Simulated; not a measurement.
# Where V_O (site 2) puts its levels in the gap of HfO2 (P2_1/c)

Charge states of V_O (site 2) in HfO2 (P2_1/c), set against the band edges. Model: a cell of 96 host atoms with 1 O taken out.

Main program and level: unnamed code; place-levels on r2SCAN runs: charge-transition levels and formation energies with image-charge correction and potential alignment at the atomic sites; PAW set soft_1.

## Step 1: The starting structure

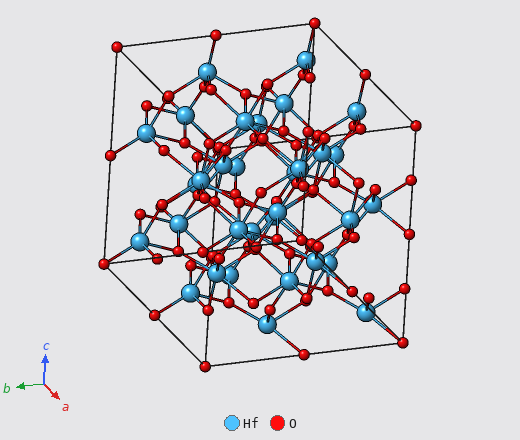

The cell as given, from a free direction (hafnium blue, oxygen red). Bonds to atoms that aren't drawn are left out. Some periodic images of atoms are drawn too.

The cell holds 95 atoms: 32 Hf and 63 O. Its edges and angles: a = 10.229 Å, b = 10.363 Å, c = 10.593 Å, α = 90.0°, β = 99.5°, γ = 90.0°. It derives from HfO2 (space group P2_1/c). Nearest the centre at fractional (0.724, 0.371, 0.489): Hf49 at 2.14 Å, Hf50 at 2.16 Å, Hf87 at 2.24 Å, Hf62 at 2.25 Å, O69 at 2.53 Å, O66 at 2.57 Å, O55 at 2.65 Å, O67 at 2.65 Å.

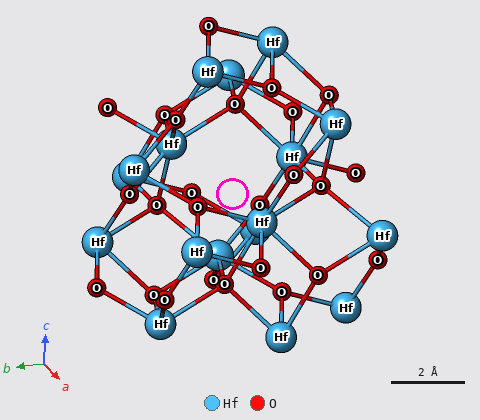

The atoms within 5 Å of the centre. A ring marks the centre wherever it is empty.

Screening for the image-charge correction: ε∞ = principal values (4.68, 5.06, 5.10), ε0 = principal values (15.30, 19.46, 21.76), computed on the host (DFPT, PBEsol, on the r2SCAN cell), and a cell off the functional's own equilibrium shifts the ionic part.

The cell's shortest repeat is 10.2 Å.

## Step 2: Charge states

A transition level is the Fermi level at which two charge states cost the same, so each charge needs its own total energy, at its own relaxed structure.

Each atom starts 0.05 Å or so off its site in a random direction. Forces are taken at one point at (¼, ¼, ¼). The cell holds 1 electron more than the neutral one, with a uniform background that keeps it neutral on the whole. The electron count is odd, so at least one spin is unpaired; this run locks the moment at 1 μB.

The sampling was tested on the host first: at the k-points planned (1x1x1 shifted 0.25 0.25 0.25) its energy lies 0.000 eV an atom from the dense-mesh value, under the bound of 0.02 eV set for this test; that bounds the host's error, not the defect's.

One of the inputs; charge, spin and start change from state to state.

Contents of qm1_M1.relax/input.yaml:

```yaml
crystal:
  lattice:
    - [10.22945049, 0.0, 0.00878192]
    - [0.0, 10.36262867, 0.0]
    - [-1.7504376, 0.0, 10.44767514]
  atoms:
    - { symbol: Hf, position: [0.13808867, 0.22908642, 0.35413071] }
    - { symbol: Hf, position: [0.36191133, 0.47908642, 0.39586929] }
[... 8 atom lines left out ...]
    - { symbol: O, position: [0.46502867, 0.33326232, 0.32786839] }
[... 10 atom lines left out ...]
    - { symbol: O, position: [0.46502867, 0.41673768, 0.57786839] }
[... 26 atom lines left out ...]
    - { symbol: Hf, position: [0.63808867, 0.22908642, 0.35413071] }
    - { symbol: Hf, position: [0.86191133, 0.47908642, 0.39586929] }
[... 2 atom lines left out ...]
    - { symbol: O, position: [0.77600151, 0.12118579, 0.26078904] }
[... 1 atom line left out ...]
    - { symbol: O, position: [0.72399849, 0.37881421, 0.23921096] }
[... 2 atom lines left out ...]
    - { symbol: O, position: [0.96502867, 0.33326232, 0.32786839] }
    - { symbol: O, position: [0.53497133, 0.08326232, 0.42213161] }
[... 2 atom lines left out ...]
    - { symbol: Hf, position: [0.86191133, 0.27091358, 0.64586929] }
[... 2 atom lines left out ...]
    - { symbol: O, position: [0.77600151, 0.12118579, 0.76078904] }
    - { symbol: O, position: [0.77600151, 0.12881421, 0.51078904] }
    - { symbol: O, position: [0.72399849, 0.37881421, 0.73921096] }
    - { symbol: O, position: [0.53497133, 0.16673768, 0.67213161] }
    - { symbol: O, position: [0.96502867, 0.41673768, 0.57786839] }
[... 7 atom lines left out ...]
    - { symbol: O, position: [0.77600151, 0.62118579, 0.26078904] }
[... 5 atom lines left out ...]
    - { symbol: O, position: [0.53497133, 0.58326232, 0.42213161] }
[... 3 atom lines left out ...]
    - { symbol: Hf, position: [0.63808867, 0.52091358, 0.60413071] }
[... 1 atom line left out ...]
    - { symbol: O, position: [0.77600151, 0.62118579, 0.76078904] }
    - { symbol: O, position: [0.77600151, 0.62881421, 0.51078904] }
[... 4 atom lines left out ...]
    - { symbol: O, position: [0.53497133, 0.58326232, 0.92213161] }
  host:
    repeats: [2, 2, 2]
    atoms:
      - { symbol: Hf, position: [0.27617734, 0.45817284, 0.70826142] }
      - { symbol: Hf, position: [0.72382266, 0.95817284, 0.79173858] }
      # ... 10 more atoms of the perfect host
total_charge: -1
basis:
  ecutwfc: 500
  xc_grid: 2
hamiltonian:
  xc: r2scan
  pseudopotentials: { kind: paw, paw: { folder: soft_1 } }
kpoints:
  mp_grid: { grid: [1, 1, 1], shift: [0.25, 0.25, 0.25] }
magnetization:
  spin_polarized: true
  initial_magnetization: 1
  spin_locking: { lock_magnetization: hard }
scf:
  occupations: { method: fixed }
  max_iter: 100
output:
  forces: true
  charged_corrections:
    epsilon: [[5.04, 0.0, 0.14], [0.0, 5.06, 0.0], [0.14, 0.0, 4.74]]
    static_epsilon: [[21.35, 0.0, 1.58], [0.0, 19.46, 0.0], [1.58, 0.0, 15.71]]
    defect_position: [0.723998, 0.371186, 0.489211]
relax:
  f_tol: 0.02
  max_steps: 80
  random_displacement: { amplitude: 0.05, seed: 2391 }
checkpoint:
  write: "../qm1_M1.relax.run"
  compress: false
  write_wavefunctions: true
  write_every: 100000
```

On the command line:

```console
$ dft run input.yaml --threads 32 --pin off --max-ram 56524MiB --backend cuda --events-out ev --progress --plain --runs-dir out --max-vram 78GiB
```

Defect states can disperse in a cell of this size, so the energy is taken again at a 2×2×2 shifted mesh, on the relaxed structure.

The run of this state that the levels use, under r2SCAN:

Contents of qm1_M1.point/input.yaml:

```yaml
crystal:
  checkpoint: "../qm1_M1.relax.run"
  host: checkpoint
total_charge: -1
basis:
  ecutwfc: 500
  xc_grid: 2
hamiltonian:
  xc: r2scan
  pseudopotentials: { kind: paw, paw: { folder: soft_1 } }
kpoints:
  mp_grid: { grid: [2, 2, 2], shift: [0.5, 0.5, 0.5] }
magnetization:
  spin_polarized: true
  initial_magnetization: 1
  spin_locking: { lock_magnetization: hard }
scf:
  occupations: { method: fermi_dirac, width: 0.01 }
  max_iter: 100
output:
  forces: true
  eigenvalues: true
  charged_corrections:
    epsilon: [[5.04, 0.0, 0.14], [0.0, 5.06, 0.0], [0.14, 0.0, 4.74]]
    static_epsilon: [[21.35, 0.0, 1.58], [0.0, 19.46, 0.0], [1.58, 0.0, 15.71]]
    defect_position: [0.723998, 0.371186, 0.489211]
  eigenstates: { localisation: true }
  populations: true
  efg: {}
checkpoint:
  read: "../qm1_M1.relax.run"
  write: "../qm1_M1.point.run"
  compress: false
  write_wavefunctions: false
  write_every: 100000
```

Relaxations under r2SCAN at one point at (¼, ¼, ¼); times on 1 × NVIDIA GB200 with 32 threads of Arm Neoverse V2, shared host:

```csv
charge,moment (μB),occupations,outcome,steps,largest displacement against the far atoms (Å),time
−1,1,fixed,converged,10,0.11,22 s
0,0,fixed,converged,6,0.06,9.7 s
+1,1,fixed,converged,5,0.15,14 s
+2,0,fixed,converged,6,0.37,11 s
```

Single points under r2SCAN at a 2×2×2 shifted mesh; times on 1 × NVIDIA GB200 with 32 threads of Arm Neoverse V2, shared host:

| charge | moment (μB) | occupations | outcome | time |
| --- | --- | --- | --- | --- |
| −1 | 1 | fermi-dirac | converged | 17 s |
| 0 | 0 | fermi-dirac | converged | 6.3 s |
| +1 | 1 | fermi-dirac | converged | 16 s |
| +2 | 0 | fermi-dirac | converged | 6.8 s |

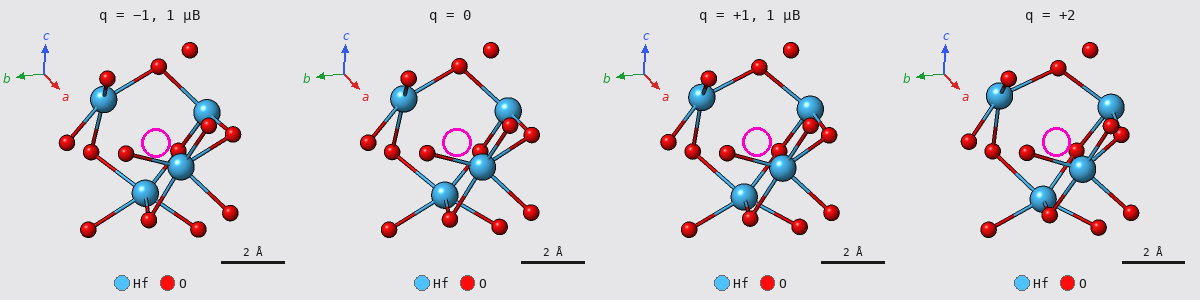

The structures near the centre after relaxation with r2SCAN, by charge. A ring marks the centre wherever it is empty. Bonds to atoms that aren't drawn are left out.

Distances (Å) from the ideal centre to the nearest atoms after relaxation with r2SCAN:

```csv
charge,moment (μB),1.,2.,3.,4.,5.,6.
−1,1,Hf 2.05,Hf 2.06,Hf 2.20,Hf 2.23,O 2.53,O 2.60
0,0,Hf 2.13,Hf 2.14,Hf 2.24,Hf 2.25,O 2.51,O 2.52
+1,1,Hf 2.23,Hf 2.24,Hf 2.32,Hf 2.33,O 2.43,O 2.44
+2,0,O 2.20,O 2.30,Hf 2.33,Hf 2.36,Hf 2.40,Hf 2.42
```

## Step 3: place-levels, r2SCAN

A charged cell interacts with its images and the background, and its potential has another zero than the host's. place-levels removes the first by a point-charge model, screened by the static dielectric constant since the ions have relaxed around the charge, and the second by comparing potentials at atoms far from the defect.

The host is a run of the defect-free crystal in the same cutoffs, grids and k-points, so that basis and sampling errors cancel in part in the differences. Its band edges come from a run of the primitive cell that searches the zone for them. The host is run in a cell of 24 atoms on a matching mesh. Chemical potentials are energies per atom of O (O2 molecule), run with the same functional and cutoff.

Contents of levels.point.yaml:

```yaml
host:
  run: host.point.run
  levels_from: { run: edges.point.run }
states: [qm1_M1.point.run, q0.point.run, qp1_M1.point.run, qp2.point.run]
geometry_from:
  qm1_M1.point.run: qm1_M1.relax.run
  q0.point.run: q0.relax.run
  qp1_M1.point.run: qp1_M1.relax.run
  qp2.point.run: qp2.relax.run
  host.point.run: host.relax.run
chemical_potentials:
  O:
    energy: -565.989614
    dataset: <sha256 of the dataset>
epsilon:
  - [5.04, 0.0, 0.14]
  - [0.0, 5.06, 0.0]
  - [0.14, 0.0, 4.74]
static_epsilon:
  - [21.35, 0.0, 1.58]
  - [0.0, 19.46, 0.0]
  - [1.58, 0.0, 15.71]
vertical:
  - { from: qm1_M1.point.run, to: qm1_M1.point_neutral.run }
  - { from: qp1_M1.point.run, to: qp1_M1.point_neutral.run }
  - { from: qp2.point.run, to: qp2.point_neutral.run }
```

On the command line:

```console
$ dft place-levels levels.point.yaml -- --threads 32 --pin off --max-ram 56524MiB --backend cuda --max-vram 78GiB
```

Numbers of over 12 decimals in the logs are rounded to 6 here.

The log of the run:

```text
[... repeated set-up lines and file paths are left out, and long positions are rounded to six places ...]
(+2/+1) 2.526 eV above the valence edge, 2.069 eV under the conduction edge
(+1/0) 2.928 eV above the valence edge, 1.668 eV under the conduction edge
(0/-1) 4.460 eV above the valence edge, 0.136 eV under the conduction edge
formation energy of charge +2: +1.306 eV with the Fermi level at the valence edge
formation energy of charge +1: +3.832 eV with the Fermi level at the valence edge
formation energy of charge 0: +6.760 eV with the Fermi level at the valence edge
formation energy of charge -1: +11.220 eV with the Fermi level at the valence edge
vertical -1 to 0: no energy, since no alignment is typed
  the change from vertical[0].from (qm1_M1.point.run) to vertical[0].to (qm1_M1.point_neutral.run): by its potential at epsilon [[5.04, 0, 0.14], [0, 5.06, 0], [0.14, 0, 4.74]] it stands at 0.765 0.353 0.453, with an rms radius of about 2.1 Å (1.3 1.3 1.1 Å [...]
vertical +1 to 0: no energy, since no alignment is typed
  the change from vertical[1].from (qp1_M1.point.run) to vertical[1].to (qp1_M1.point_neutral.run): by its potential at epsilon [[5.04, 0, 0.14], [0, 5.06, 0], [0.14, 0, 4.74]] it stands at 0.744 0.378 0.484, with an rms radius of about 1.6 Å (1.0 0.9 0.8 Å [...]
vertical +2 to 0: no energy, since no alignment is typed
  the change from vertical[2].from (qp2.point.run) to vertical[2].to (qp2.point_neutral.run): by its potential at epsilon [[5.04, 0, 0.14], [0, 5.06, 0], [0.14, 0, 4.74]] it stands at 0.731 0.394 0.474, with an rms radius of about 3.0 Å (1.7 1.8 1.6 Å across [...]
  edges by r2scan of host.levels_from (edges.point.run), its mesh sampled to repeats of 30.69 Å (the valence edge +0.092 eV and the conduction edge -0.106 eV from those of the host's own run), gap 4.596 eV; the host is sampled to repeats of 26.92 Å
  the defect's cells are sampled to repeats of 26.92 Å, like sampling
  charge +2: -539526.9712 eV with its correction of +0.209 eV, at epsilon [[21.35, 0, 1.58], [0, 19.46, 0], [1.58, 0, 15.71]], aligned at sites: -0.1060 eV, mean over 53 atomic sites at or beyond 5.11 Å from the defect at [0.7240, 0.3712, 0.4892], with [...]
  charge +1: -539511.8510 eV with its correction of +0.015 eV, at epsilon [[21.35, 0, 1.58], [0, 19.46, 0], [1.58, 0, 15.71]], aligned at sites: -0.0899 eV, mean over 53 atomic sites at or beyond 5.11 Å from the defect at [0.7240, 0.3712, 0.4892], with [...]
  charge 0: +0.000 eV for its dipole among its images, +0.000 omitted
  charge -1: -539479.2758 eV with its correction of +0.172 eV, at epsilon [[21.35, 0, 1.58], [0, 19.46, 0], [1.58, 0, 15.71]], aligned at sites: -0.0665 eV, mean over 53 atomic sites at or beyond 5.11 Å from the defect at [0.7240, 0.3712, 0.4892], with [...]
  of states[3] (qp2.point.run): it parts from the run at its places by a charge that spreads by about 1.8 Å along one vector (1.8 Å or more is wide), by its potential at epsilon [[5.04, 0, 0.14], [0, 5.06, 0], [0.14, 0, 4.74]], taken for that of held ions [...]
  of states[2] (qp1_M1.point.run): stability_check_not_made
  of states[0] (qm1_M1.point.run): stability_check_not_made
  of vertical[0].from (qm1_M1.point.run): stability_check_not_made
  of vertical[1].from (qp1_M1.point.run): stability_check_not_made
  of vertical[2].from (qp2.point.run): it parts from the run at its places by a charge that
```

Elapsed: 0.5 s, on 32 threads of Arm Neoverse V2, shared host.

Under r2SCAN the gap is 4.60 eV, (+2/+1) 2.53, (+1/0) 2.93, (0/−1) 4.46 eV.

Levels between the charges placed, in eV above the valence top:

```
        gap (eV)  (+2/+1)  (+1/0)  (0/−1)
r2SCAN      4.60     2.53    2.93    4.46
```

Corrections by state:

```
charge  moment (μB)  image terms and alignment (eV)  band filling (eV)                                  ε used  over the lowest of its charge, as the program ranks them, band filling apart (eV)
    +2          0.0                           0.209                  -  principal values (15.30, 19.46, 21.76)                                                                              0.000
    +1          1.0                           0.015                  -  principal values (15.30, 19.46, 21.76)                                                                              0.000
     0          0.0                           0.000                  -                                       -                                                                              0.000
    −1          1.0                           0.172                  -  principal values (15.30, 19.46, 21.76)                                                                              0.000
```

The charged structures listed were also run neutral, and place-levels reads from each pair, by the potential or the spins, how wide the charge is by which they differ; that can be the carrier of either run.

```
charge  rms radius (Å)  spread where it is widest against the cell (Å)  wide from (Å)  reading
    +2             3.0                                            1.81           1.79     wide
    +1             1.6                                            0.96           1.75   narrow
    −1             2.1                                            1.32           1.75   narrow
```

The neutral runs of these pairs need not share the spin of the lowest neutral state, and very wide values only mean spread over the cell.

From the program's caveats on the states, each cut to its opening words:

- charge +2: it parts from the run at its places by a charge that spreads by about 1.8 Å along one vector (1.8 Å or more is wide), by its potential at epsilon [[5.04, 0, [...]
- charge +2: its alignment with the host at atomic sites is doubtful: the mean over the far sites moves by +0.0514 eV from their farther parts to their nearer, more than [...]
- charge +1 (1 μB), −1 (1 μB): flagged: stability check not made

The host's formation energy from the elements is -3.796 eV per atom; it sets how far the chemical potentials can move.

Limit set by the element alone; other compounds of these elements are not counted. Chemical potentials from the elements' reference states: Hf 0.00 eV, O -5.69 eV. Formation energy by charge state (Hf-rich; gap 4.60 eV):

| charge | at valence top (eV) | at conduction bottom (eV) | correction included (eV) |
| --- | --- | --- | --- |
| +2 | -4.39 | 4.80 | 0.21 |
| +1 | -1.86 | 2.73 | 0.02 |
| 0 | 1.07 | 1.07 | 0.00 |
| −1 | 5.53 | 0.93 | 0.17 |

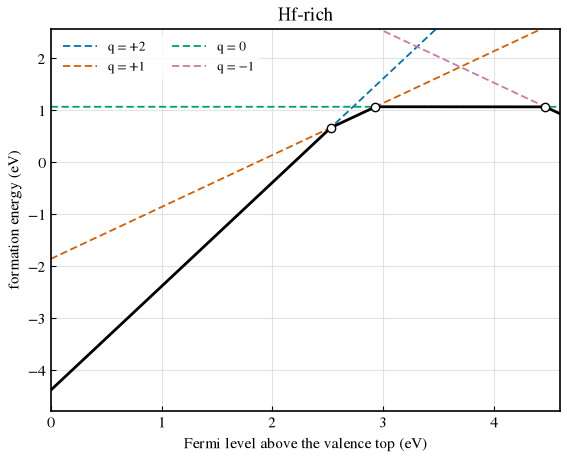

Formation energy against Fermi level; the thick line follows the lowest charge state and circles mark the transition levels.

Limit set by the element alone; other compounds of these elements are not counted. Chemical potentials from the elements' reference states: O 0.00 eV, Hf -11.39 eV. Formation energy by charge state (O-rich; gap 4.60 eV):

```csv
charge,at valence top (eV),at conduction bottom (eV),correction included (eV)
+2,1.31,10.50,0.21
+1,3.83,8.43,0.02
0,6.76,6.76,0.00
−1,11.22,6.62,0.17
```

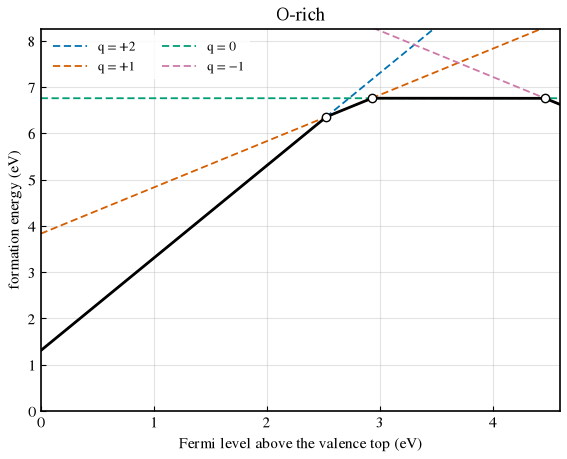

Formation energy against Fermi level; the thick line follows the lowest charge state and circles mark the transition levels.

The charge transition levels (eV, zero at the valence-band top of the host):

```csv
,conduction bottom,valence top
V_O2,4.60,0.00
```

```
        level  energy (eV)
V_O2  (+2/+1)         2.53
V_O2   (+1/0)         2.93
V_O2   (0/−1)         4.46
```

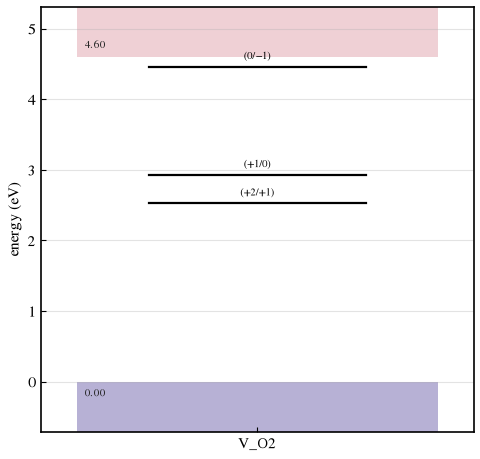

Charge transition levels. Shaded: valence and conduction bands.

[end of part 1 of 2]

[Logs are printed without paths, hosts, clocks, repeated set-up lines and the standing remarks that a program may print on its own settings, such as how far it seeks lower states.]

[Hosts, paths, dates, database ids (printed as entryN), source tags and the programs' standing remarks are cut or masked in the printed files.]

[Where a table of states has a column of steps, it counts the stored structures, which are thinned; the runs took as many ionic steps or more.]

[A defect's name tells the site on which it was built; relaxed atoms can leave that site.]

[For some hosts the program warned that the k-mesh of the response run may be too coarse for force constants and the static dielectric constant; such warnings are not shown here.]
